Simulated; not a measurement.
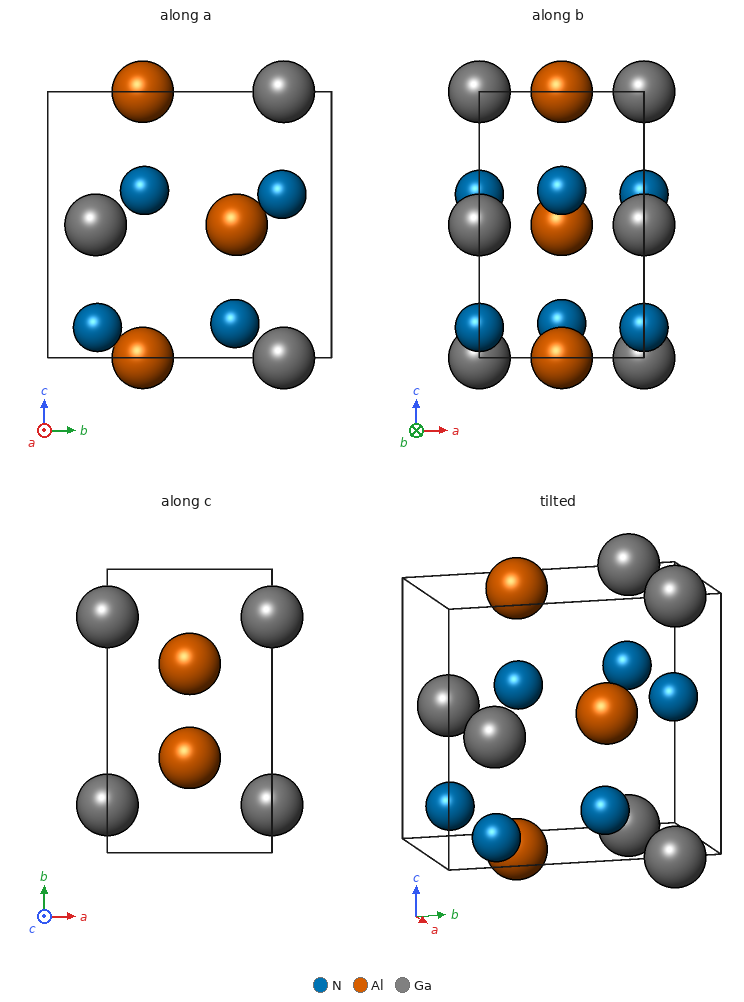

Shown here is a spheres-only view of the crystal, taken along the a axis, along the b axis, along the c axis and slightly off an axis. Lines trace the edges of the conventional unit cell.

Lattice parameters: a = 3.1785 Å, b = 5.4773 Å, c = 5.1408 Å, α = 90.000°, β = 90.000°, γ = 90.000°.

Question: Record the structure as a CIF with its space group and independent sites, with free fractional coordinates to two decimals.

Answer:
```cif
data_structure
_symmetry_space_group_name_H-M 'P m c 21'
_symmetry_Int_Tables_number 26
_cell_length_a 3.1785
_cell_length_b 5.4773
_cell_length_c 5.1408
_cell_angle_alpha 90.000
_cell_angle_beta 90.000
_cell_angle_gamma 90.000
_cell_volume 89.50
loop_
_atom_site_label
_atom_site_type_symbol
_atom_site_symmetry_multiplicity
_atom_site_Wyckoff_symbol
_atom_site_fract_x
_atom_site_fract_y
_atom_site_fract_z
_atom_site_occupancy
N1 N 2 b 0.50 0.34 0.63 1
N2 N 2 a 0.00 0.83 0.61 1
Al1 Al 2 b 0.50 0.33 0.00 1
Ga1 Ga 2 a 0.00 0.83 0.00 1
```

Provenance: a structure type filled with these elements by a generator (whether the compound takes this form wasn't checked). Earlier steps of the study may have refined or changed the cell and positions. The program was used for an electronic-structure calculation on it.

The PBE single point behind this (16 atoms in its input) needed 7.2 s (wall time) on 4 threads of Intel Xeon 6975P-C (Granite Rapids), with a peak memory of 0.69 GiB. The command was `dft run input.yaml --threads 4 --pin off --max-ram 9216MiB --backend cpu --events-out ev --progress --plain --runs-dir out`. The host was shared, and the program was a development build.
